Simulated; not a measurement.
The compound is CrAs (space group F-43m, No. 216), taken as the end point of a relaxation with DFT, PBE, PAW with the program's default frozen-core files, scalar-relativistic; the starting structure was generated, so it need not be a known form of this composition.

Space group F-43m (No. 216). a = 5.644 Å, b = 5.644 Å, c = 5.644 Å, α = 90.00°, β = 90.00°, γ = 90.00°
```csv
atom,site,symmetry,x,y,z
Cr,4a,-43m,0.0000,0.0000,0.0000
As,4d,-43m,0.2500,0.2500,0.7500
```

Bonds are taken as As–Cr below 2.7 Å. Simplification: prune 0- and 1-connected atoms, fold 2-connected ones into links.

What net does this leave?

The result is a uninodal 4-connected, three-periodic net: Cr and As are 4-connected nodes. It is the dia net, known from diamond, zinc blende and cristobalite. It is a single net, without interpenetration.

```csv
node,links,point symbol,coordination sequence
Cr and As,4,6⁶,4 12 24 42 64 92 124 162 204 252
```

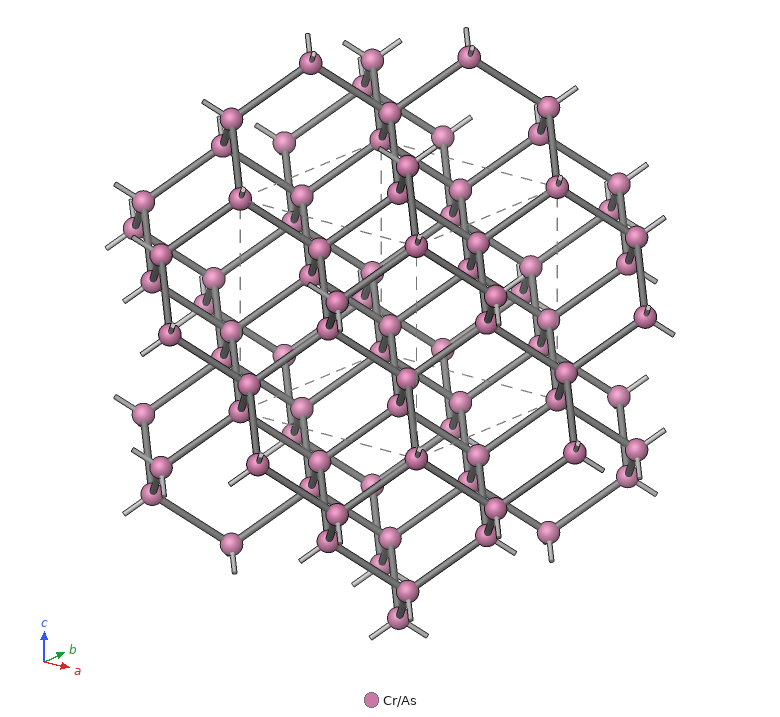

Nodes are coloured by topological kind. Edges to nodes outside the piece are drawn as stubs.

Time and hardware: the run behind this (2 atoms in its input) needed 42 s of wall time on one thread (processor not recorded). Command: `dft run input.yaml --threads 1 --pin off --max-ram 3072MiB --backend cpu --events-out ev --progress --plain --runs-dir out`. The program was a development build.
